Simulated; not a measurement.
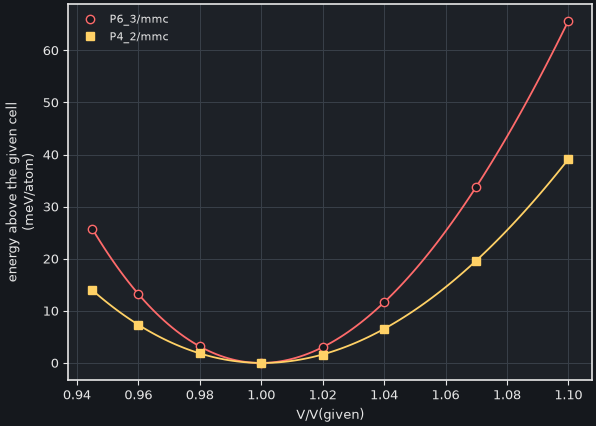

The figure shows the energy above the given cell against V/V(given), with one curve for each structure, for ThSb. Each energy curve has its own zero, so the curves don't rank the structures.

Method: plane-wave density functional theory, PAW datasets, Gaussian smearing 0.05 eV: equation of state, the given cell scaled in volume with shape and atoms relaxed at each volume (as far as symmetry leaves them free); third-order Birch-Murnaghan fit. Level: PBE, no spin polarisation.

| setting | value |
| --- | --- |
| PAW set | soft_2 |
| wave cutoff | 420 eV |
| symmetry use | detected |

Settings that differ: P6_3/mmc: k mesh 10×10×6; P4_2/mmc: k mesh 8×8×4; V(given) differs: P6_3/mmc 32.17 Å³/atom, P4_2/mmc 41.90 Å³/atom.

### Order the curves by fitted bulk modulus, smallest first.

P4_2/mmc 33.1, P6_3/mmc 77.1 GPa.

Caveats: a displaced or strained cell of this compound lies below its relaxed cell (P4_2/mmc).

Wall time of the runs with 4 atoms in the input, where recorded: PBE fixed-volume relaxation (14 runs), 26 to 50 s each; PBE single point (2 runs), 62 to 72 s each. They ran on 2 threads (processor not recorded). Each time covers all that its run computed. The program was a development build.
